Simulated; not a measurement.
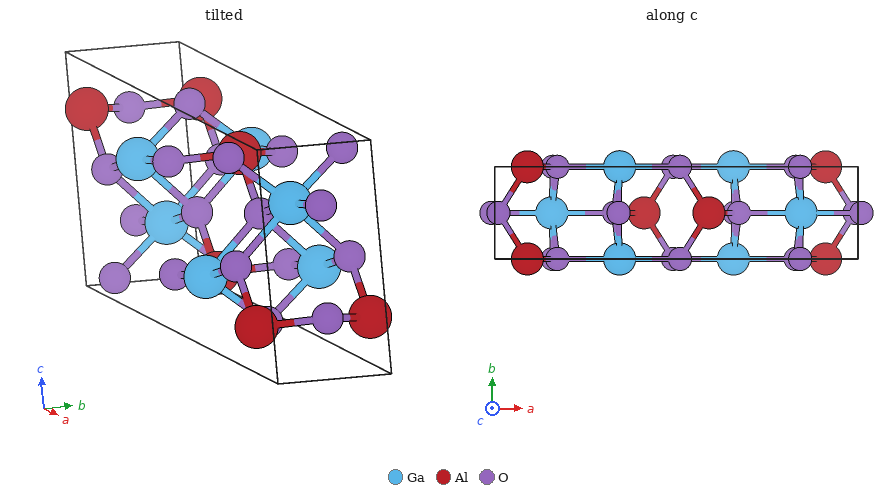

Ball-and-stick representation of a periodic structure, projected slightly off an axis and along the c axis. Thin lines show the conventional unit cell, with boundary atoms drawn in all their periodic places.

AlGaO₃, space group C2/m (No. 12), a = 12.097 Å, b = 2.986 Å, c = 5.701 Å, α = 90.00°, β = 103.48°, γ = 90.00°. It goes back to a structure type filled with these elements by a generator (whether the compound takes this form wasn't checked). Earlier steps of the study may have refined or changed the cell and positions. An electronic-structure calculation with the program was run on it.

This one geometry was computed with an electronic-structure code (DFT, plane waves, PAW) at five levels of theory: PBE, HSE06, PBE with spin-orbit coupling, PBE0 and r2SCAN. It was relaxed beforehand with r2SCAN.

Q: Which level gives the highest pressure at this volume, and what does that say about its equilibrium volume?

A: Highest: PBE (7.5 GPa) and PBE with spin-orbit coupling (7.5 GPa), which points to the largest equilibrium volume. Lowest, with the smallest volume: HSE06 (-0.2 GPa), PBE0 (-0.3 GPa) and r2SCAN (0.0 GPa). Levels within 0.5 GPa of each other can't be told apart.

Q: How does the band gap change with the level of theory?

A: PBE: a gap of 3.50 eV, indirect; PBE with spin-orbit coupling: a gap of 3.50 eV, indirect; r2SCAN: a gap of 4.22 eV, indirect; HSE06: a gap of 5.33 eV, indirect; PBE0: a gap of 6.06 eV, indirect.

Q: Collect the results in a table.

A:
| level | cutoff (eV) | k-mesh of the run's cell | gap (eV) | pressure (GPa) |
| --- | --- | --- | --- | --- |
| PBE | 420 | 8×8×6 | 3.50 | 7.5 |
| HSE06 | 420 | 6×6×4 | 5.33 | -0.2 |
| PBE with spin-orbit coupling | 420 | 8×8×6 | 3.50 | 7.5 |
| PBE0 | 420 | 6×6×4 | 6.06 | -0.3 |
| r2SCAN | 500 | 8×8×6 | 4.22 | 0.0 |

Gaps are taken on the k-mesh, the band path or extra points of each run.

Time and hardware: 5 timed runs behind this (inputs of 10 atoms) took 13 s to 3.7 min of wall time each (median 31 s), on 2 threads of AMD EPYC 7R13 (Zen 3), plus one NVIDIA H100 GPU for 3 of the runs. Of these: PBE band structure, 13 s on 2 threads; r2SCAN single point, 25 s on 2 threads; PBE0 single point, 2.5 min on one NVIDIA H100 GPU, with 2 threads; HSE06 single point, 3.7 min on one NVIDIA H100 GPU, with 2 threads. Each time covers all that its run computed. The hosts were shared, and the program was a development build.
